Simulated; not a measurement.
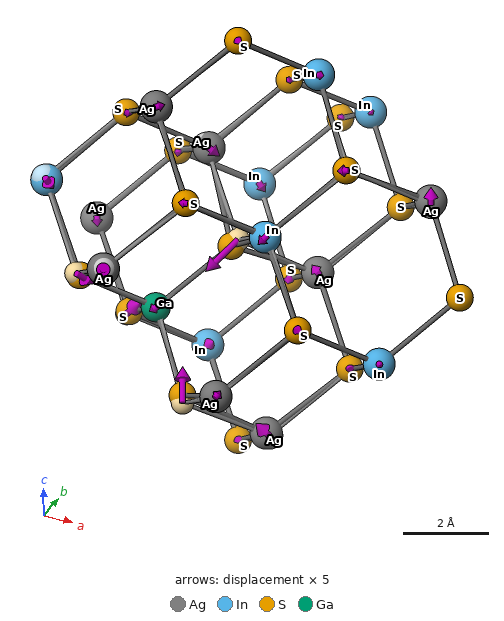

A relaxation of crystalline Ag16In15S32Ga (a generated structure, set up in P1). The starting structure is drawn faded, the final one solid; purple arrows show the displacements, 5 times their true length.

The picture is a ball-and-stick view of the atoms within 5.8 Å of the atom that moves most (axes of the cell of the calculation (origin shifted)), seen from a free direction.

These are results of an electronic-structure code, DFT, PBEsol, PAW, plane waves, not measurements. Settings: plane-wave cutoff 420 eV; k-point mesh 1 × 1 × 1; mesh shifted by (0.25, 0.25, 0.25); no spin polarisation; cell relaxed at fixed alpha, beta, gamma; force threshold 0.03 eV/Å; at most 80 steps.

What did the optimiser do to the structure, and how much energy did it gain?

Answer. Over 6 geometry steps the energy falls by 12.2 meV per atom. Largest force component: 1.3 eV/Å at the start, 0.0054 eV/Å at the end. The pressure goes from 0.25 to 0.00 GPa. The atom that moves furthest relative to the cell is an S atom (0.22 Å along [−1 −1 −1]). Largest moves by element: S 0.22 Å, Ag 0.11 Å, In 0.09 Å, Ga 0.05 Å. The drawn cell changes at constant volume: a = b 11.588 → 11.584 Å (0.0 %), c 11.277 → 11.286 Å (+0.1 %). Among the contacts that change: Ga–S 2.500 → 2.305 Å, Ga–S 2.469 → 2.299 Å, Ga–S 2.448 → 2.306 Å, Ag–S 2.587 → 2.507 Å. Bond angles that change, for instance: S–Ag–S 106.7° → 114.1°, Ag–S–Ag 109.9° → 103.0°, S–Ag–S 110.1° → 116.8°. The space group stays P1 (No. 1). The run took 9.4 s on 1 × NVIDIA GB200 with 8 threads of Arm Neoverse-V2, peak memory 2.1 GiB.
